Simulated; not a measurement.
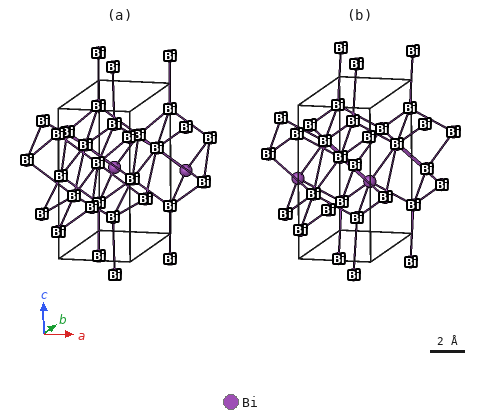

The structure of solid Bi (a generated structure, set up in P1) (coarse preliminary run) before (left) and after (right) a relaxation, at one scale.

Style: ball-and-stick. Shown: the cell of the calculation, slightly off an axis.

Method: DFT PBE, scalar-relativistic, plane waves, PAW. (plane-wave cutoff 420 eV; k-point mesh 6 × 4 × 4; occupations gaussian; smearing width 0.2 eV; no spin polarisation; cell and atoms relaxed; force threshold 0.025 eV/Å; at most 60 steps)

Describe what moved and what it gained.

The run was cut off at its time limit before it had confirmed the relaxation, so the last structure need not be the relaxed one. Over 2 geometry steps the energy falls by 1.079 eV per cell of the calculation. The largest force component goes from 1.9 to 0.091 eV/Å. The pressure goes from 0.00 to −0.22 GPa. A Bi atom moves most relative to the cell: 0.35 Å along [−2 −2 −1]. The drawn cell changes as follows: a 4.559 → 4.570 Å (+0.2 %), b 7.947 → 7.785 Å (−2.0 %), c 9.289 → 9.470 Å (+1.9 %), α 90.4° → 89.6°, β 87.9° → 88.4°, γ 91.9° → 90.4°; the volume changes by +0.2 %. Some distances before and after: Bi–Bi 3.089 → 3.707 Å, Bi–Bi 3.441 → 3.090 Å, Bi–Bi 3.409 → 3.084 Å, Bi–Bi 2.781 → 3.083 Å. Bond angles that change, for instance: Bi–Bi–Bi 127.7° → 117.7°, Bi–Bi–Bi 84.6° → 94.4°, Bi–Bi–Bi 127.0° → 117.5°. The space group stays P1 (No. 1). The run took 9.5 min on 1 thread of Arm Neoverse V1, on a shared host, peak memory 1 GiB.
